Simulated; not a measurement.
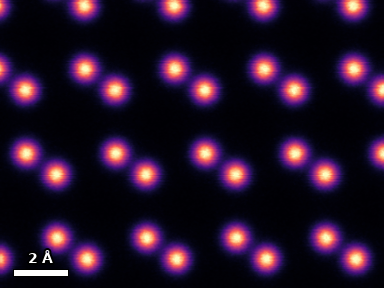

HAADF-like image of Rh (Fd-3m, No. 227) along [110]. The image is simulated as a sum over atoms of Z^1.7, blurred by a 0.69 Å probe (no channelling). The probe carries 15 % of its weight in a tail 2.5 times as wide. Shot noise and a slight drift were added. Structure used: the geometry given to an electronic-structure calculation, possibly off equilibrium; the starting structure was generated, so it need not be a known form of this composition.

Q: Describe what the image shows.

A: The columns repeat on a centred rectangular net of 3.86 × 5.46 Å (plane group c2mm). All columns are alike (Rh). The shortest distance between visible columns is 1.37 Å in projection. Along the beam the structure repeats every 3.86 Å (by the cell; the image doesn't show it).

A run of the calculation behind this (2 atoms in its input) took 23 s of wall time on 2 threads of Arm Neoverse V1, with a peak memory of 0.56 GiB. The host was shared with other jobs. The program was a development build.
